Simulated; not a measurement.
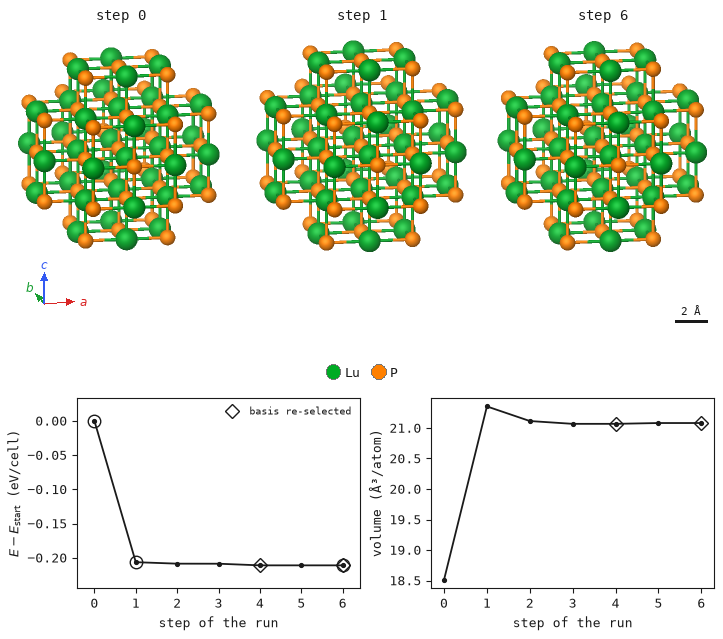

Frames of a relaxation of crystalline LuP (a generated structure, set up in Fm-3m), marked on the history of the run. Style: ball-and-stick. Shown: the conventional cell (4 times the calculation's cell), slightly off an axis. Lengths and directions refer to the drawn axes.

Case: cell and atoms relaxed from a first guess.

All numbers below come from an electronic-structure code, DFT, PBE, PAW with the program's default frozen-core files, scalar-relativistic. Settings: plane-wave cutoff 420 eV; k-point mesh 12 × 12 × 12; occupations fermi dirac; smearing width 0.05 eV; no spin polarisation; cell and atoms relaxed; force threshold 0.005 eV/Å; at most 80 steps.

What happens along the run?

Answer. Over 4 accepted moves (6 points after the start) the energy falls by 0.211 eV per cell of the calculation. All forces vanish by symmetry, so only the cell relaxes. Pressure: 14.56 GPa at the start and 0.00 GPa at the end. At 2 points the geometry stayed and the basis and grid were re-selected for the new cell (energy shift of 2.4 meV per cell of the calculation at most each time). The atoms keep their places relative to the cell (all moves are under 0.005 Å). The drawn cell changes as follows: a = b = c 5.291 → 5.525 Å (+4.4 %); the volume changes by +13.9 %. Some distances before and after: Lu–P 2.645 → 2.762 Å. The space group stays Fm-3m (No. 225). Cost: 12 s on 1 thread of AMD EPYC 9R14 (Zen 4) (shared host), peak memory 0.42 GiB. Energy changes below include the shifts from bases selected anew. From step 0 to 1: volume +15.3 %, energy −0.206 eV per cell of the calculation. From step 1 to 6: volume −1.3 %, energy −4.6 meV per cell of the calculation.

| step | E − E(0), meV/atom | pressure, GPa | volume, Å³/atom | note |
| --- | --- | --- | --- | --- |
| 0 | 0.00 | 14.56 | 18.512 |  |
| 1 | -103.23 | -1.16 | 21.353 |  |
| 2 | -104.32 | -0.19 | 21.114 |  |
| 3 | -104.36 | 0.00 | 21.068 |  |
| 4 | -105.55 | 0.06 | 21.068 | same geometry, new basis |
| 5 | -105.55 | 0.00 | 21.081 |  |
| 6 | -105.55 | 0.00 | 21.081 | same geometry, new basis |
